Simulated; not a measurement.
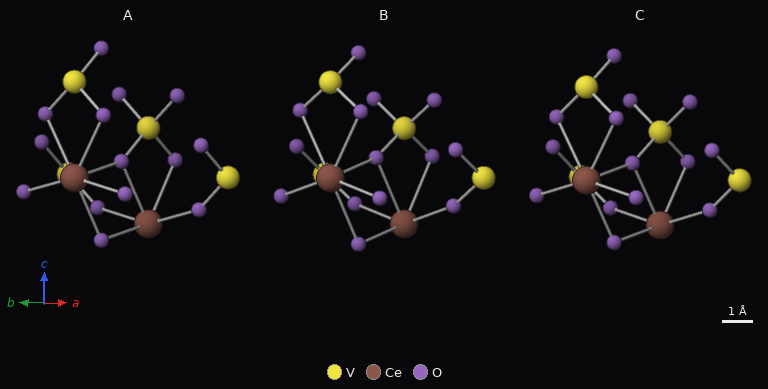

3 geometries from one relaxation of crystalline CeVO4 (a generated structure, set up in I4_1/amd), in shuffled order. The picture is a ball-and-stick view of the atoms within 4.2 Å of the atom that moves most (axes of the conventional cell (2 times the calculation's cell)), seen from a free direction. Lengths and directions refer to the drawn axes.

The start is a swapped structure.

Theory: DFT, PAW plane waves, r2SCAN. Settings: plane-wave cutoff 500 eV; k-point mesh 4 × 4 × 4; occupations fermi dirac; smearing width 0.05 eV; no spin polarisation; cell and atoms relaxed; force threshold 0.03 eV/Å; at most 40 steps.

Order the frames from highest to lowest energy.

Answer. B, C, A. They are steps 0, 1, 5, at +57.3 meV per atom, +20.3 meV per atom relative to the last. Over 4 accepted moves (5 points after the start) the energy falls by 57.3 meV per atom. The largest force component goes from 1.5 to 0.0018 eV/Å. The pressure goes from 4.42 to 0.02 GPa. The SCF was repeated once at an unchanged geometry on a basis and grid sized afresh for the cell, which shifted the energy by 0.1 meV per atom at most. The largest moves relative to the cell, 0.15 Å, are those of O atoms. V and Ce stay in place. Cell: a = b 7.277 → 7.291 Å (+0.2 %), c 6.427 → 6.442 Å (+0.2 %). Volume +0.6 %. Near-neighbour distances that change, for instance: Ce–O 2.640 → 2.501 Å, O–V 1.686 → 1.726 Å, Ce–O 2.346 → 2.372 Å, Ce–V 3.213 → 3.221 Å. Bond angles that change, for instance: O–V–O 110.2° → 100.7°, V–O–Ce 161.0° → 152.7°, O–V–O 109.1° → 114.0°. The space group stays I4_1/amd (No. 141). The run took 2.5 min on 2 threads of Arm Neoverse V1, on a shared host, peak memory 0.99 GiB.

Limits of the set-up: 4f states are treated without a Hubbard U.
